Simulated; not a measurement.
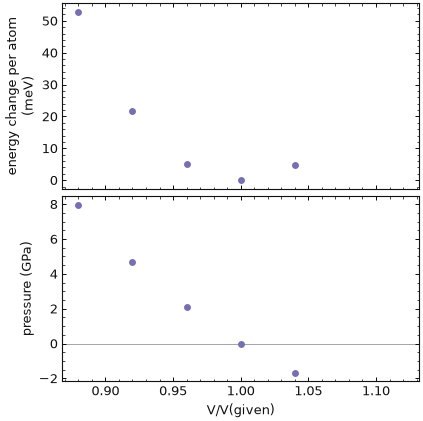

Plotted: energy change per atom and pressure against V/V(given) for Ga, space group Pm-3m (No. 221).

The given structure:
```xyz
1
Lattice="2.7219 0.0000 0.0000 0.0000 2.7219 0.0000 0.0000 0.0000 2.7219" Properties=species:S:1:pos:R:3 pbc="T T T"
Ga    0.0000    0.0000    0.0000
```

Computed with an electronic-structure code: plane-wave DFT, scalar-relativistic PAW made under PBE with cores redone for the functional, no dispersion; the given relaxed cell is scaled uniformly, energy at zero smearing counts from the unscaled cell, pressure at the given Fermi-Dirac smearing is positive in compression. Level: PBE, no spin polarisation.

- wave cutoff: 420 eV
- smearing width: 0.1 eV
- k mesh: 19×19×19

V(given) is 20.16 Å³/atom.

The points at V/V(given) 1.08 and 1.12 are left out of the plot. What values does the calculation give there?

```csv
V/V(given),energy change per atom (meV),pressure (GPa)
1.08,16.94,-2.99
1.12,34.98,-3.95
```

Time and hardware: 7 timed runs behind this (PBE equation of state) took 3.1 to 5.2 s of wall time each (median 4.5 s), on one thread (processor not recorded). The program was a development build.
